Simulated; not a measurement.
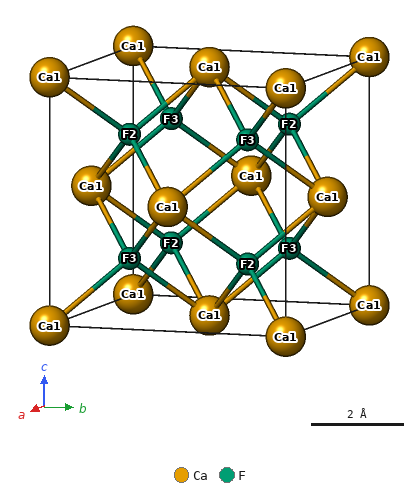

Figure 1. The structure (ball-and-stick view of the cell 4 times as large as that of the calculation, set on its symmetry axes, seen slightly off an axis; atoms are numbered from 1 in the order of the input). An atom can appear more than once, as a periodic image.

CaF2: single-point calculation

CaF2 (Fm-3m, 3 atoms in the cell), computed with DFT PBE, scalar-relativistic, plane waves, PAW, no spin polarisation.

It belongs to a series of runs on one base structure; here: states of the whole zone by energy, transport at constant relaxation time. Figures and captions count atoms from 1; the log counts them from 0 in places.

**The program's output**
```
Engine: dft, aarch64-unknown-linux-gnu
Pseudopotentials: kind: paw
Pseudopotential: Ca, paw, valence charge 10, recommended cutoff 420 eV (normal), Ca.paw
Pseudopotential: F, paw, valence charge 7, recommended cutoff 420 eV (normal), F.paw
Functional definition: PBE
  parameter kappa = 0.804
  parameter beta = 0.06672455060314922
  exchange = pbe_x(kappa = kappa, mu = beta*pi^2/3)
  correlation = pbe_c(beta = beta)
Crystal: 3 atoms, lattice volume = 40.749 Å³
Basis set: ecut = 420 eV, 821 PW (Γ), exchange–correlation on 54×54×54 points (8 copies of the dense FFT grid, shifted against one another)
Bands: 16, of which v1, the nominal top of the filled ones, is band 12 counted from 1 (11 counted from 0)
Symmetry: 48 space group operations
Space group: Fm-3m (ITA 225), of the structure as read, at distance tolerance 3.4e-5 Å
k-points: 47 of 1000
Non-local potential: Ca, projectors of the file, l = 0: 3, l = 1: 2, l = 2: 2
Non-local potential: F, projectors of the file, l = 0: 2, l = 1: 2, l = 2: 1
PAW form: soft (Blöchl's): semilocal exchange-correlation on the pseudo side does not see the compensation charge
PAW one-centre angular grid: Ca, 110 points (default); XC on 64 Gauss nodes
PAW one-centre angular grid: F, 110 points (default); XC on 64 Gauss nodes
Initial density: superposition of atomic densities (neutral atoms: chi_scale 0, normalization atom), corrected by the library's trained network
Initial wavefunctions: pseudopotential atomic-orbital guess
Functional: x = pbe(κ = 0.804, μ = 0.2195149727645171), c = pbe(β = 0.06672455060314922)
SCF iter   1: F=—  HF=-3439.803517 eV  |F-HF|=—  |Δ(HF+E_count)|=         —  Δρ=9.50e-4  dr2=2.40e-4  ethr=1.77e-3  ⟨swp⟩=6.8  Hψ=4648  notcnv=0
preconditioner: auto → none  [insulator: Δε(μ)=7.305 eV  Ē_g=18.424 eV  σ=0.050 eV  W_gap=1.00  n_scr=14 (ndim 8)  ℏωp=27.3 eV  f_vac=0.118  D(μ)=0.00/eV (n_scr^D=0)  ε∞_Penn≈3.2]
SCF iter   2: F=—  HF=-3439.803864 eV  |F-HF|=—  |Δ(HF+E_count)|=   3.47e-4  Δρ=1.22e-3  dr2=4.42e-4  ethr=1.00e-6  ⟨swp⟩=2.1  Hψ=1692  notcnv=0
SCF iter   3: F=—  HF=-3439.803780 eV  |F-HF|=—  |Δ(HF+E_count)|=   8.38e-5  Δρ=4.13e-4  dr2=5.64e-5  ethr=1.00e-6  ⟨swp⟩=2.0  Hψ=1034  notcnv=0
SCF iter   4: F=—  HF=-3439.803551 eV  |F-HF|=—  |Δ(HF+E_count)|=   2.29e-4  Δρ=7.26e-5  dr2=1.30e-6  ethr=2.35e-7  ⟨swp⟩=2.0  Hψ=1168  notcnv=0
SCF iter   5: F=—  HF=-3439.803555 eV  |F-HF|=—  |Δ(HF+E_count)|=   3.75e-6  Δρ=2.29e-5  dr2=1.40e-7  ethr=5.43e-9  ⟨swp⟩=2.5  Hψ=1293  notcnv=0
SCF iter   6: F=-3439.803555 eV  HF=-3439.803555 eV  |F-HF|=1.22e-8  |Δ(HF+E_count)|=   2.24e-8  Δρ=7.15e-6  dr2=1.65e-8  ethr=4.17e-10  ⟨swp⟩=4.6  Hψ=2842  notcnv=0
SCF 1 converged in 6 iterations: F = -3439.803555 eV  dr2 = 1.65e-8
  greatest PAW one-centre occupation: 0.995 electrons in one spin orbital (limit 2), on the Ca atom at site 0 (counted from 0), in its partial waves of l = 0
NSCF: frozen V_eff on 8 k-points
SCF converged after 6 iterations
Free energy (F): -3439.803555 eV
Harris-Foulkes:  -3439.803555 eV  (|F-HF|=1.22e-8)
Internal energy: -3439.803555 eV  (E = F + TS)
E sigma→0 (E₀):  -3439.803555 eV
Fermi energy:    6.973506 eV
--- Per-component energies (eV) ---
  E_band       = -186.541449
  E_kinetic    = 694.010813
  E_local      = -1788.933926  (includes V_loc(G=0)·N_el)
  E_nonlocal   = 210.138163
  E_hartree    = 636.869635
  E_xc         = -299.057684
  E_vxc        = -378.624615  (∫ρ·V_xc dr)
  E_paw        = -1259.593057  (= ΣΔE_a)
  E_vpaw       = -196.871180  (= ΣTr[D̂ρ^β])
  E_aug_tail   = 0.004107  (compensation charges beyond the density's cutoff)
  E_ewald      = -1633.241606
  E_smearing   = -0.000000  (= −TS)
  E_closure    = 0.000000  (closes the sum)
  Σ components = -3439.803555   (vs F -3439.803555, Δ=0.00e0)
--- Forces (eV/Å), atoms counted from 1 ---
  atom   1  Ca    -0.00000000     0.00000000    -0.00000000
  atom   2  F      0.00000000     0.00000000    -0.00000000
  atom   3  F     -0.00000000     0.00000000    -0.00000000
  max |Σ_I F_I| component: 5.78e-18 eV/Å
--- Stress (GPa, compression-positive) ---
        2.180445      -0.000000      -0.000000
       -0.000000       2.180445       0.000000
       -0.000000       0.000000       2.180445
  P = ⅓ Tr σ = 2.1804 GPa (21.804 kbar)
--- Band table (eV; the first three rows and the last of 47) ---
  k-point 0: bands = ["-32.7097", "-16.6024", "-15.8348", "-13.6481", "-13.6481", "-13.6481", "1.2210", "1.2210", "1.2210", "3.0692", "3.0692", "3.0692", "10.6229", "12.4937", "12.4937", "14.5467"]
  k-point 1: bands = ["-32.7066", "-16.6292", "-15.8594", "-13.6521", "-13.6521", "-13.6037", "1.2668", "1.2668", "1.3042", "2.9493", "3.0224", "3.0224", "10.8848", "12.5149", "12.5149", "14.4471"]
  k-point 2: bands = ["-32.6983", "-16.6850", "-15.9404", "-13.6625", "-13.6625", "-13.4838", "1.3920", "1.3920", "1.5178", "2.6677", "2.8975", "2.8975", "11.5414", "12.5698", "12.5698", "14.2417"]
  k-point 46: bands = ["-32.6657", "-16.7025", "-16.4631", "-13.7535", "-13.4337", "-13.2033", "0.9659", "1.3104", "2.0899", "2.4854", "3.0356", "3.2454", "11.7340", "13.1035", "13.1106", "13.4495"]
```

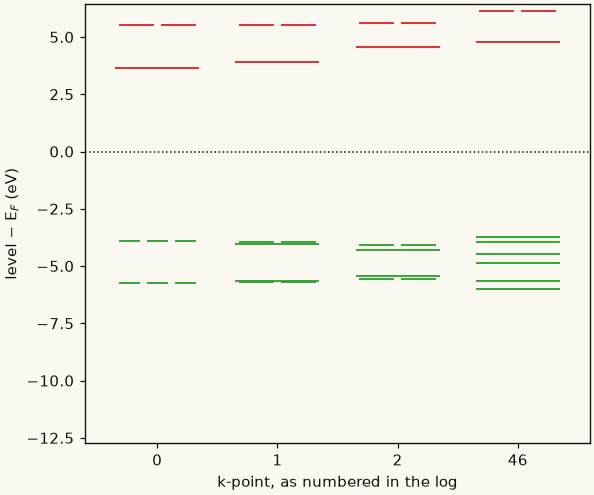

Figure 2. Kohn–Sham levels near the Fermi level (dotted) at the few k-points that the log prints; levels within 0.02 eV of each other stand side by side. Among these points the highest filled and lowest empty levels are 7.38 eV apart; the gap on the full mesh, 7.30 eV, has an edge at a point that isn't printed.

The run was set up as follows.

**Input file**
```yaml
crystal:
  lattice:
    - [0.0, 2.7312487411, 2.7312487411]
    - [2.7312487411, 0.0, 2.7312487411]
    - [2.7312487411, 2.7312487411, 0.0]
  atoms:
    - { symbol: Ca, position: [0.0, 0.0, 0.0] }
    - { symbol: F, position: [0.25, 0.25, 0.25] }
    - { symbol: F, position: [0.75, 0.75, 0.75] }
basis:
  ecutwfc: 420
  ecutrho_ratio: 4
kpoints:
  mp_grid: { grid: [10, 10, 10] }
hamiltonian:
  xc: pbe
scf:
  occupations: { method: gaussian, width: 0.05 }
output:
  forces: true
  stress: true
  eigenvalues: true
  states_by_energy: { minimum_broadening: 0.05 }
```

Launch command:
```bash
dft run input.yaml --threads 4 --pin off --max-ram 9216MiB --backend cpu --events-out ev --progress --plain --runs-dir out
```

**Key numbers**

| quantity | value |
| --- | --- |
| outcome | converged |
| space group (tolerance 0.01 Å) | Fm-3m (225) |
| electrons treated | 24 |
| free energy | −3439.8036 eV |
| Fermi energy | 6.974 eV |
| gap on the k-point mesh | 7.30 eV |
| pressure | 2.18 GPa |
| largest force (length of the vector) | under 0.001 eV/Å |
| hardware | 4 threads of Arm Neoverse V1, 24 GiB of memory available, shared host |
| wall time | 44 s (CPU time 2.6 min) |
| peak memory | 0.86 GiB |
